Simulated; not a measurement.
Run report: Al2Ga3N5, geometry relaxation (part 2 of 3)

Continued. System: Al2Ga3N5 (10 atoms in the cell). Method: DFT PBE, scalar-relativistic, plane waves, PAW, no spin polarisation; cutoff 420 eV, 6×6×6 k-mesh, Gaussian smearing of 0.1 eV. The structure was made by a generator, so it may or may not be a known phase.

Geometry of the input (Å; fractional positions):
```
1.6973  0.9800  13.8588
-1.6973  0.9800  13.8588
0.0000  -1.9599  13.8588
Al 0.4000  0.4000  0.4000
Al 0.6000  0.6000  0.6000
Ga 0.0000  0.0000  0.0000
Ga 0.8000  0.8000  0.8000
Ga 0.2000  0.2000  0.2000
N  0.3000  0.3000  0.3000
N  0.7000  0.7000  0.7000
N  0.1000  0.1000  0.1000
N  0.5000  0.5000  0.5000
N  0.9000  0.9000  0.9000
```

### The program's output, continued
```
Crystal: 10 atoms, lattice volume = 92.213 Å³
iter 1 solved again at ethr=1.60e-7 eV; its pass at ethr=3.10e-3 eV (dr2=1.12e-4 eV) is discarded
SCF iter   1: F=—  HF=-14348.494266 eV  |F-HF|=—  |Δ(HF+E_count)|=         —  Δρ=2.72e-4  dr2=1.15e-4  ethr=1.60e-7  ⟨swp⟩=1.5  Hψ=4977  notcnv=0
preconditioner: auto → Resta (q_TF=auto, 2.606 Å⁻¹)  ε∞=4.8  [insulator: Δε(μ)=1.707 eV  Ē_g=16.493 eV  σ=0.100 eV  W_gap=1.00  n_scr=34 (ndim 8)  ℏωp=32.4 eV  f_vac=0.000  D(μ)=0.00/eV (n_scr^D=0)  ε∞_Penn≈4.8]
SCF iter   2: F=—  HF=-14348.494246 eV  |F-HF|=—  |Δ(HF+E_count)|=   2.01e-5  Δρ=1.26e-4  dr2=2.87e-5  ethr=1.60e-7  ⟨swp⟩=2.1  Hψ=1689  notcnv=0
SCF iter   3: F=—  HF=-14348.494239 eV  |F-HF|=—  |Δ(HF+E_count)|=   6.86e-6  Δρ=2.80e-5  dr2=1.05e-6  ethr=4.10e-8  ⟨swp⟩=2.2  Hψ=1974  notcnv=0
SCF iter   4: F=—  HF=-14348.494239 eV  |F-HF|=—  |Δ(HF+E_count)|=   4.13e-7  Δρ=1.30e-5  dr2=3.06e-7  ethr=1.49e-9  ⟨swp⟩=2.1  Hψ=2444  notcnv=0
iter 5 did not close the SCF: its close was put off for the readings that it lacked (scf_convergence_deferred on its scf_iter line)
SCF iter   5: F=-14348.494239 eV  HF=-14348.494239 eV  |F-HF|=3.36e-8  |Δ(HF+E_count)|=   9.07e-8  Δρ=4.44e-6  dr2=4.45e-8  ethr=4.37e-10  ⟨swp⟩=2.0  Hψ=2352  notcnv=0
SCF iter   6: F=-14348.494239 eV  HF=-14348.494239 eV  |F-HF|=8.29e-10  |Δ(HF+E_count)|=   1.25e-8  Δρ=7.83e-7  dr2=1.18e-9  ethr=6.36e-11  ⟨swp⟩=3.3  Hψ=4838  notcnv=0
SCF 7 converged in 6 iterations: F = -14348.494239 eV  dr2 = 1.18e-9
relax step   7: F+E_penalty+E_count = -14348.49423867 eV  Δ(F+E_penalty+E_count) = -3.673e-4 eV  max|allowed force component| = 6.240e-3 eV/Å  Δτ_max = 0.0024 Å  P = -0.006 GPa  Ω = 92.213 Å³  energy of the carried Pulay correction = +1.186e-1 eV  (6 SCF iters, dr2 threshold 2.49e-7 eV, accepted)
Basis set: ecut = 420 eV, 1763 PW (Γ), FFT grids on a1−a3, a2−a3, a3, exchange–correlation on 40×40×180 points (8 copies of the dense FFT grid, shifted against one another)
Initial wavefunctions: pseudopotential atomic-orbital guess (no wavefunctions were taken with the density)
iter 1 solved again at ethr=1.86e-7 eV; its pass at ethr=3.10e-3 eV (dr2=1.30e-4 eV) is discarded
SCF iter   1: F=—  HF=-14348.461667 eV  |F-HF|=—  |Δ(HF+E_count)|=         —  Δρ=8.16e-4  dr2=1.30e-4  ethr=1.86e-7  ⟨swp⟩=3.0  Hψ=9308  notcnv=0
preconditioner: auto → Resta (q_TF=auto, 2.606 Å⁻¹)  ε∞=4.8  [insulator: Δε(μ)=1.705 eV  Ē_g=16.492 eV  σ=0.100 eV  W_gap=1.00  n_scr=34 (ndim 8)  ℏωp=32.4 eV  f_vac=0.000  D(μ)=0.00/eV (n_scr^D=0)  ε∞_Penn≈4.8]
SCF iter   2: F=—  HF=-14348.461788 eV  |F-HF|=—  |Δ(HF+E_count)|=   1.22e-4  Δρ=5.70e-4  dr2=9.73e-5  ethr=1.86e-7  ⟨swp⟩=2.2  Hψ=2634  notcnv=0
SCF iter   3: F=—  HF=-14348.461753 eV  |F-HF|=—  |Δ(HF+E_count)|=   3.55e-5  Δρ=1.05e-4  dr2=2.32e-6  ethr=1.39e-7  ⟨swp⟩=2.4  Hψ=2416  notcnv=0
SCF iter   4: F=—  HF=-14348.461748 eV  |F-HF|=—  |Δ(HF+E_count)|=   4.60e-6  Δρ=1.98e-5  dr2=2.07e-7  ethr=3.32e-9  ⟨swp⟩=2.0  Hψ=2560  notcnv=0
SCF iter   5: F=—  HF=-14348.461749 eV  |F-HF|=—  |Δ(HF+E_count)|=   4.47e-7  Δρ=5.04e-6  dr2=6.82e-9  ethr=2.95e-10  ⟨swp⟩=2.0  Hψ=2560  notcnv=0
SCF iter   6: F=-14348.461749 eV  HF=-14348.461749 eV  |F-HF|=1.31e-10  |Δ(HF+E_count)|=   3.43e-8  Δρ=9.85e-7  dr2=2.50e-10  ethr=9.14e-12  ⟨swp⟩=6.2  Hψ=5456  notcnv=0
SCF 8 converged in 6 iterations: F = -14348.461749 eV  dr2 = 2.50e-10
relax step   8: F+E_penalty+E_count = -14348.46174861 eV  Δ(F+E_penalty+E_count) = +3.249e-2 eV  max|allowed force component| = 6.198e-3 eV/Å  Δτ_max = 0.0000 Å  P = -0.476 GPa  Ω = 92.213 Å³  stress off target by 4.84e-1 GPa  SCF on the basis re-selected at this cell (its energy is not comparable with the rows above)  (6 SCF iters)
basis re-selected at this cell: Δ(F+E_penalty+E_count) = +3.249e-2 eV, ΔP = -0.471 GPa vs the last step (what re-selecting the basis moved, of the pressure what is left beyond the Pulay correction that the steps carried, after the strain that the cell walked since its last selection, with what the two solves' SCF thresholds leave and, on support functions, any second-order correction that the steps lacked; it is no measure of the basis error at this ecutwfc). The dense FFT grid was sized anew with the basis: this SCF ran on 20×20×90 points, the steps before it on 24×24×96, so part of this shift can come from that change (see relax.cell in the input reference). This SCF's stress stands 4.84e-1 GPa from its target on what of the cell is left free (relax.cell.stress_tol is 4.00e-1 GPa) and its largest allowed force component is 6.20e-3 eV/Å (relax.f_tol is 4.00e-2 eV/Å): not within both, so this SCF does not close the relaxation
Crystal: 10 atoms, lattice volume = 91.978 Å³
Basis set: ecut = 420 eV, 1757 PW (Γ), FFT grids on a1−a3, a2−a3, a3, exchange–correlation on 40×40×180 points (8 copies of the dense FFT grid, shifted against one another)
iter 1 solved again at ethr=3.84e-7 eV; its pass at ethr=3.10e-3 eV (dr2=2.69e-4 eV) is discarded
SCF iter   1: F=—  HF=-14348.463029 eV  |F-HF|=—  |Δ(HF+E_count)|=         —  Δρ=5.62e-4  dr2=2.81e-4  ethr=3.84e-7  ⟨swp⟩=2.2  Hψ=5849  notcnv=0
preconditioner: auto → Resta (q_TF=auto, 2.607 Å⁻¹)  ε∞=4.8  [insulator: Δε(μ)=1.731 eV  Ē_g=16.513 eV  σ=0.100 eV  W_gap=1.00  n_scr=34 (ndim 8)  ℏωp=32.4 eV  f_vac=0.000  D(μ)=0.00/eV (n_scr^D=0)  ε∞_Penn≈4.8]
SCF iter   2: F=—  HF=-14348.462871 eV  |F-HF|=—  |Δ(HF+E_count)|=   1.58e-4  Δρ=2.28e-4  dr2=5.01e-5  ethr=3.84e-7  ⟨swp⟩=2.5  Hψ=2068  notcnv=0
SCF iter   3: F=—  HF=-14348.462859 eV  |F-HF|=—  |Δ(HF+E_count)|=   1.23e-5  Δρ=5.45e-5  dr2=1.57e-6  ethr=7.16e-8  ⟨swp⟩=2.0  Hψ=1912  notcnv=0
iter 4 did not close the SCF: its close was put off for the readings that it lacked (scf_convergence_deferred on its scf_iter line)
SCF iter   4: F=-14348.462858 eV  HF=-14348.462859 eV  |F-HF|=4.02e-7  |Δ(HF+E_count)|=   1.04e-7  Δρ=2.03e-5  dr2=3.31e-7  ethr=2.25e-9  ⟨swp⟩=2.0  Hψ=2054  notcnv=0
iter 5 did not close the SCF: its close was put off for the readings that it lacked (scf_convergence_deferred on its scf_iter line)
SCF iter   5: F=-14348.462858 eV  HF=-14348.462858 eV  |F-HF|=1.03e-8  |Δ(HF+E_count)|=   1.14e-7  Δρ=4.43e-6  dr2=2.29e-8  ethr=4.73e-10  ⟨swp⟩=2.1  Hψ=2556  notcnv=0
SCF iter   6: F=-14348.462858 eV  HF=-14348.462858 eV  |F-HF|=5.68e-10  |Δ(HF+E_count)|=  1.02e-10  Δρ=8.11e-7  dr2=1.02e-9  ethr=3.27e-11  ⟨swp⟩=2.3  Hψ=4565  notcnv=0
SCF 9 converged in 6 iterations: F = -14348.462858 eV  dr2 = 1.02e-9
relax step   9: F+E_penalty+E_count = -14348.46285842 eV  Δ(F+E_penalty+E_count) = -1.110e-3 eV  max|allowed force component| = 1.621e-2 eV/Å  Δτ_max = 0.0011 Å  P = +0.116 GPa  Ω = 91.978 Å³  energy of the carried Pulay correction = +8.625e-4 eV  (6 SCF iters, dr2 threshold 5.86e-7 eV, accepted)
iter 1 solved again at ethr=2.56e-8 eV; its pass at ethr=3.10e-3 eV (dr2=1.79e-5 eV) is discarded
SCF iter   1: F=—  HF=-14348.462154 eV  |F-HF|=—  |Δ(HF+E_count)|=         —  Δρ=1.44e-5  dr2=3.42e-8  ethr=2.56e-8  ⟨swp⟩=3.0  Hψ=10123  notcnv=0  defer=1
preconditioner: auto → Resta (q_TF=auto, 2.607 Å⁻¹)  ε∞=4.8  [insulator: Δε(μ)=1.724 eV  Ē_g=16.512 eV  σ=0.100 eV  W_gap=1.00  n_scr=34 (ndim 8)  ℏωp=32.4 eV  f_vac=0.000  D(μ)=0.00/eV (n_scr^D=0)  ε∞_Penn≈4.8]
SCF iter   2: F=—  HF=-14348.462064 eV  |F-HF|=—  |Δ(HF+E_count)|=   8.98e-5  Δρ=7.81e-6  dr2=1.11e-8  ethr=4.88e-11  ⟨swp⟩=2.0  Hψ=2560  notcnv=0
iter 3 did not close the SCF: its close was put off for the readings that it lacked (scf_convergence_deferred on its scf_iter line)
SCF iter   3: F=-14348.462064 eV  HF=-14348.462064 eV  |F-HF|=7.28e-12  |Δ(HF+E_count)|=   2.01e-8  Δρ=1.77e-6  dr2=4.96e-10  ethr=1.59e-11  ⟨swp⟩=2.0  Hψ=2489  notcnv=0
iter 4 did not close the SCF: its close was put off for the readings that it lacked (scf_convergence_deferred on its scf_iter line)
SCF iter   4: F=-14348.462064 eV  HF=-14348.462064 eV  |F-HF|=7.82e-11  |Δ(HF+E_count)|=  7.06e-10  Δρ=3.68e-7  dr2=8.55e-11  ethr=1.00e-12  ⟨swp⟩=2.0  Hψ=2560  notcnv=0
iter 5 did not close the SCF: its close was put off for the readings that it lacked (scf_convergence_deferred on its scf_iter line)
SCF iter   5: F=-14348.462064 eV  HF=-14348.462064 eV  |F-HF|=3.64e-12  |Δ(HF+E_count)|=  1.09e-11  Δρ=1.00e-7  dr2=1.02e-11  ethr=1.00e-12  ⟨swp⟩=1.0  Hψ=1440  notcnv=0
iter 6 did not close the SCF: its close was put off for the readings that it lacked (scf_convergence_deferred on its scf_iter line)
SCF iter   6: F=-14348.462064 eV  HF=-14348.462064 eV  |F-HF|=0.00e0  |Δ(HF+E_count)|=  3.64e-12  Δρ=2.45e-8  dr2=7.99e-13  ethr=1.00e-12  ⟨swp⟩=1.0  Hψ=1440  notcnv=0
SCF iter   7: F=-14348.462064 eV  HF=-14348.462064 eV  |F-HF|=7.28e-12  |Δ(HF+E_count)|=  3.64e-12  Δρ=5.14e-9  dr2=4.52e-14  ethr=1.00e-12  ⟨swp⟩=2.1  Hψ=3350  notcnv=0
SCF 10 converged in 7 iterations: F = -14348.462064 eV  dr2 = 4.52e-14
relax step  10: F+E_penalty+E_count = -14348.46206416 eV  Δ(F+E_penalty+E_count) = +7.943e-4 eV  max|allowed force component| = 1.623e-2 eV/Å  Δτ_max = 0.0000 Å  P = +0.105 GPa  Ω = 91.978 Å³  stress off target by 1.66e-1 GPa  SCF on the basis re-selected at this cell (its energy is not comparable with the rows above)  (7 SCF iters)
```

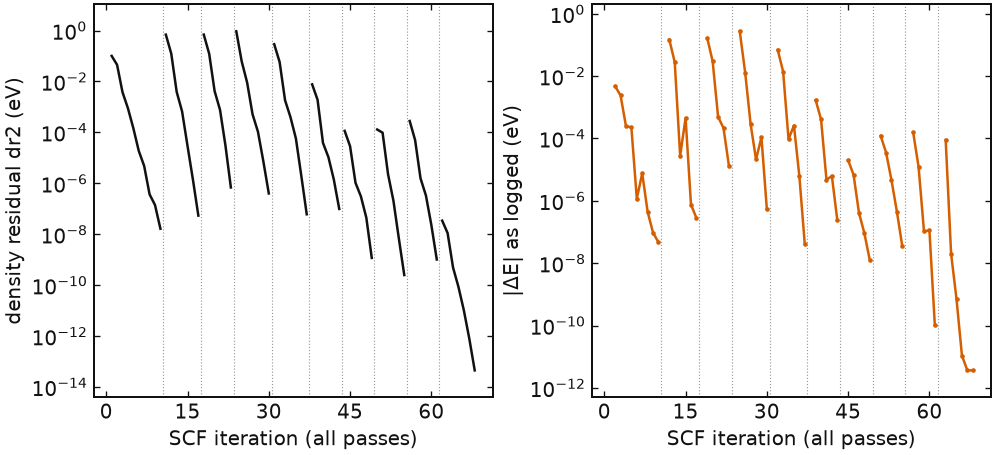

Fig. 1: Convergence of the self-consistent field: density residual dr2 and size of the energy change against the SCF iteration. The dotted lines part the SCF passes of the relaxation: geometry steps, rejected trials and re-solves on a re-selected basis. The 10 passes take 6 to 10 iterations each, 68 in all.

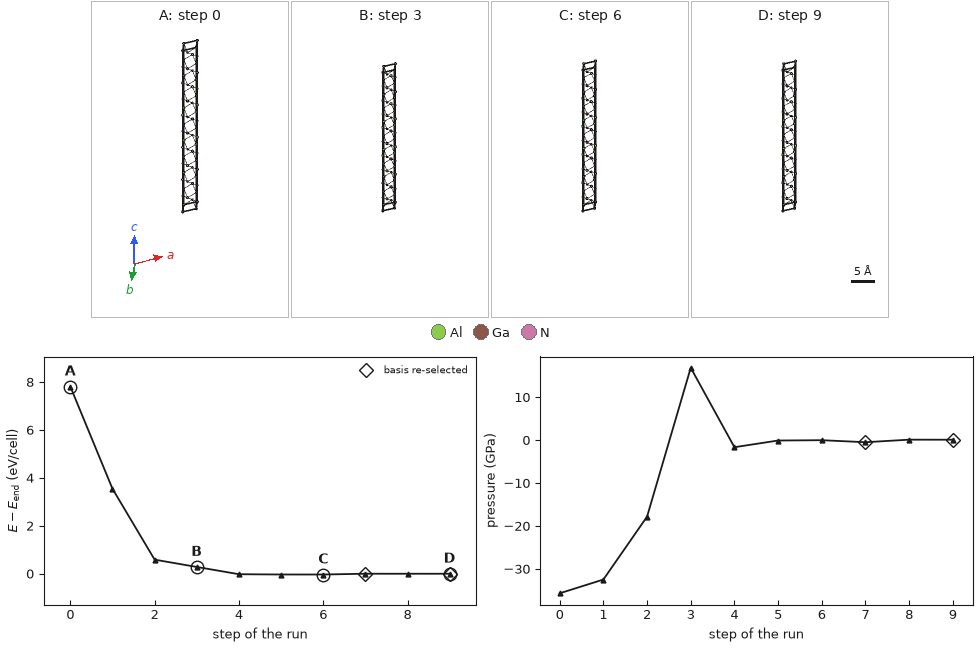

Fig. 2: Frames of the relaxation (ball-and-stick view of the cell 3 times as large as that of the calculation, set on its symmetry axes, seen at an oblique angle) above the curves, on which the letters mark them (the first geometry is step 0 here and step 1 in the log).

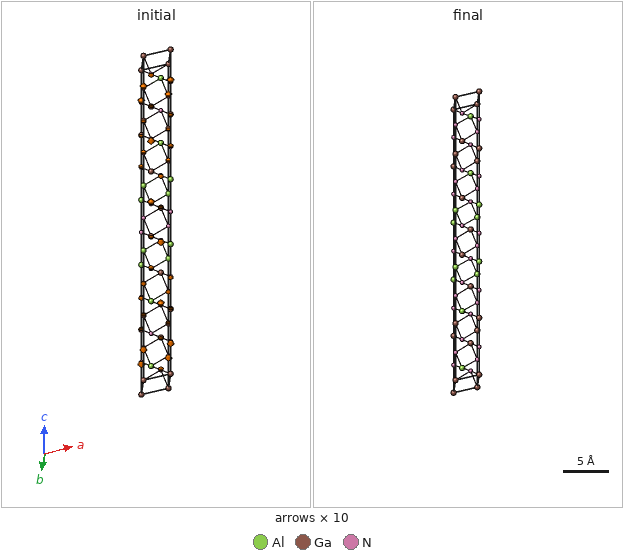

Fig. 3: Before (left) and after (right) the relaxation, at one scale (ball-and-stick view of the cell 3 times as large as that of the calculation, set on its symmetry axes, seen at an oblique angle). The orange arrows give the displacements (without the part carried along by the change of the cell), magnified 10 times. Over 7 geometry steps the energy falls by 7.812 eV per cell of the calculation. The largest force component goes from 0.66 to 0.016 eV/Å. The pressure goes from −35.67 to 0.11 GPa. The largest moves relative to the cell, 0.077 Å, are those of N8 and N10. Largest moves by element: N 0.077 Å, Ga 0.028 Å, Al 0.013 Å. The volume changes by −33.5 %, with a = b 3.395 → 2.963 Å (−12.7 %), c 41.576 → 36.301 Å (−12.7 %). Among the contacts that change: Al1–N7 2.400 → 2.060 Å, Ga4–N9 2.400 → 2.112 Å, Ga3–N6 2.400 → 2.123 Å. Among the angles that change: Al2–N10–Ga5 180.0° → 177.5°, Al2–N6–Ga3 180.0° → 177.6°. The space group stays R-3m (No. 166). The energy change given includes the shifts at the re-selections in mid-walk, which come without any move. A last SCF at the same geometry on a re-selected plane-wave basis shifts the energy by +0.8 meV per cell of the calculation. (Atoms are counted from 1 in the order of the input.)

```
basis re-selected at this cell: Δ(F+E_penalty+E_count) = +7.943e-4 eV, ΔP = -0.011 GPa vs the last step (what re-selecting the basis moved, of the pressure what is left beyond the Pulay correction that the steps carried, after the strain that the cell walked since its last selection, with what the two solves' SCF thresholds leave and, on support functions, any second-order correction that the steps lacked; it is no measure of the basis error at this ecutwfc). This SCF's stress stands 1.66e-1 GPa from its target on what of the cell is left free (relax.cell.stress_tol is 4.00e-1 GPa) and its largest allowed force component is 1.62e-2 eV/Å (relax.f_tol is 4.00e-2 eV/Å): within both
SCF converged after 7 iterations
Free energy (F): -14348.462064 eV
Harris-Foulkes:  -14348.462064 eV  (|F-HF|=7.28e-12)
Internal energy: -14348.462064 eV  (E = F + TS)
E sigma→0 (E₀):  -14348.462064 eV
Fermi energy:    12.862219 eV
--- Per-component energies (eV) ---
  E_band       = 179.001477
  E_kinetic    = 1064.337616
  E_local      = -6776.965724  (includes V_loc(G=0)·N_el)
  E_nonlocal   = 1540.024098
  E_hartree    = 3174.578081
  E_xc         = -590.011578
  E_vxc        = -619.423537  (∫ρ·V_xc dr)
  E_paw        = -7561.789224  (= ΣΔE_a)
  E_vpaw       = -1378.126926  (= ΣTr[D̂ρ^β])
  E_aug_tail   = -0.000211  (compensation charges beyond the density's cutoff)
  E_ewald      = -5198.635123
  E_smearing   = -0.000000  (= −TS)
  E_closure    = 0.000000  (closes the sum)
  Σ components = -14348.462064   (vs F -14348.462064, Δ=0.00e0)
--- Forces (eV/Å), atoms counted from 1 ---
  atom   1  Al     0.00000000     0.00000000    -0.00806987
  atom   2  Al    -0.00000000    -0.00000000     0.00806987
  atom   3  Ga    -0.00000000     0.00000000    -0.00000000
  atom   4  Ga     0.00000000     0.00000000    -0.01623494
  atom   5  Ga    -0.00000000    -0.00000000     0.01623494
  atom   6  N      0.00000000    -0.00000000     0.00582334
  atom   7  N     -0.00000000     0.00000000    -0.00582334
  atom   8  N      0.00000000    -0.00000000     0.00744212
  atom   9  N      0.00000000     0.00000000     0.00000000
  atom  10  N     -0.00000000     0.00000000    -0.00744212
  max |Σ_I F_I| component: 9.27e-18 eV/Å
--- Stress (GPa, compression-positive) ---
        0.075350       0.000000      -0.000000
        0.000000       0.075350      -0.000000
       -0.000000      -0.000000       0.165748
  P = ⅓ Tr σ = 0.1055 GPa (1.055 kbar)
--- Band table (eV; the first three rows and the last of 32) ---
  k-point 0: bands = ["-5.0842", "-4.3535", "-4.2939", "-2.5562", "-2.5143", "-2.0484", "-2.0484", "-2.0165", "-2.0165", "-2.0146", "-2.0044", "-1.9766", "-1.9575", "-1.9575", "-1.8534", "-1.8534", "-1.8434", "-1.8434", "-1.7772", "-1.7772", "4.5990", "4.7535", "8.5311", "8.6387", "11.2411", "11.2411", "11.3357", "11.3357", "11.7634", "11.7760", "11.7760", "11.8968", "11.8968", "11.9492", "11.9492", "15.1217", "16.9783", "17.3402", "17.3652", "17.3895", "21.4761", "21.9385", "21.9385", "22.0660", "22.0660"]
```

The PBE cell relaxation behind this (10 atoms in its input) needed 70 s on 4 threads of Intel Xeon at 2.5 GHz (Skylake/Cascade Lake), with a peak memory of 0.62 GiB. Launch command: `dft run input.yaml --threads 4 --pin off --max-ram 8192MiB --backend cpu --events-out ev --progress --plain --runs-dir out`. The host was shared, and the program was a development build.
